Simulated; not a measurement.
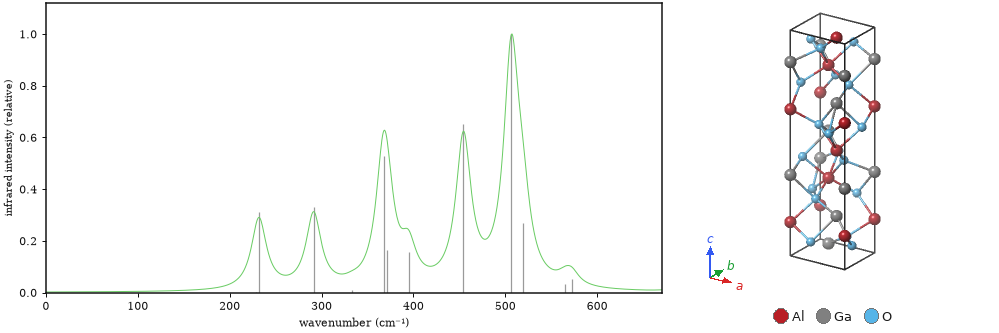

Plotted: infrared spectrum of the zone-centre phonons for AlGaO₃, space group R3c (No. 161) (cell built by us, not taken from a database). Lines are broadened by Lorentzians of 20 cm⁻¹ full width; the spectrum is scaled to its strongest line. These are zero-field (TO) frequencies; inactive modes don't show. The conventional cell is drawn beside the plot.

Starting cell:
```
CELL_PARAMETERS angstrom
2.46675 1.42418 4.44539
-2.46675 1.42418 4.44539
0.00000 -2.84835 4.44539
ATOMIC_POSITIONS crystal
Al 0.35052 0.35052 0.35052
Al 0.85052 0.85052 0.85052
Ga 0.14115 0.14115 0.14115
Ga 0.64115 0.64115 0.64115
O 0.23345 0.56649 0.95838
O 0.56649 0.95838 0.23345
O 0.95838 0.23345 0.56649
O 0.73345 0.45838 0.06649
O 0.45838 0.06649 0.73345
O 0.06649 0.73345 0.45838
```

Calculation: infrared-active and silent optical phonons at the zone centre of an insulator with atoms at rest in the given cell, intensity summed over the level, zero macroscopic field, imaginary frequencies are negative; PAW. Level: PBE, no spin polarisation.

wave cutoff 420 eV; k mesh 6×6×6; occupations fixed; pressure 0 GPa.

**Which are the strongest infrared lines?**

The strongest infrared line is at 506.6 cm⁻¹, followed by 454.5 (65 % of it), 367.5 (53 % of it) and 291.4 (33 % of it).

The computed values:

```json
{"frequency (cm⁻¹)": "179.6", "degeneracy": "1", "infrared ((D/Å)²/amu)": "0"}
{"frequency (cm⁻¹)": "228.9", "degeneracy": "2", "infrared ((D/Å)²/amu)": "0.184"}
{"frequency (cm⁻¹)": "231.9", "degeneracy": "1", "infrared ((D/Å)²/amu)": "16.5"}
{"frequency (cm⁻¹)": "291.4", "degeneracy": "2", "infrared ((D/Å)²/amu)": "17.5"}
{"frequency (cm⁻¹)": "333.1", "degeneracy": "2", "infrared ((D/Å)²/amu)": "0.592"}
{"frequency (cm⁻¹)": "367.5", "degeneracy": "1", "infrared ((D/Å)²/amu)": "27.9"}
{"frequency (cm⁻¹)": "371.6", "degeneracy": "2", "infrared ((D/Å)²/amu)": "8.81"}
{"frequency (cm⁻¹)": "394.7", "degeneracy": "2", "infrared ((D/Å)²/amu)": "8.26"}
{"frequency (cm⁻¹)": "454.5", "degeneracy": "2", "infrared ((D/Å)²/amu)": "34.6"}
{"frequency (cm⁻¹)": "473.8", "degeneracy": "1", "infrared ((D/Å)²/amu)": "0"}
{"frequency (cm⁻¹)": "480.7", "degeneracy": "1", "infrared ((D/Å)²/amu)": "0"}
{"frequency (cm⁻¹)": "506.6", "degeneracy": "2", "infrared ((D/Å)²/amu)": "53"}
{"frequency (cm⁻¹)": "518.9", "degeneracy": "1", "infrared ((D/Å)²/amu)": "14.2"}
{"frequency (cm⁻¹)": "564.8", "degeneracy": "2", "infrared ((D/Å)²/amu)": "1.7"}
{"frequency (cm⁻¹)": "572.2", "degeneracy": "1", "infrared ((D/Å)²/amu)": "2.83"}
{"frequency (cm⁻¹)": "611.6", "degeneracy": "1", "infrared ((D/Å)²/amu)": "0"}
{"frequency (cm⁻¹)": "672.9", "degeneracy": "2", "infrared ((D/Å)²/amu)": "0.2"}
{"frequency (cm⁻¹)": "684.3", "degeneracy": "1", "infrared ((D/Å)²/amu)": "0"}
```

Time and hardware: the PBE phonon run behind this took 11 min of wall time on one thread of Intel Xeon Platinum 8259CL (Skylake/Cascade Lake), with a peak memory of 1.9 GiB. The command was `dft run input.yaml --threads 1 --pin off --max-ram 2560MiB --backend cpu --events-out ev --progress --plain --runs-dir out`. The host was shared, so the time is rough. The program was a development build.
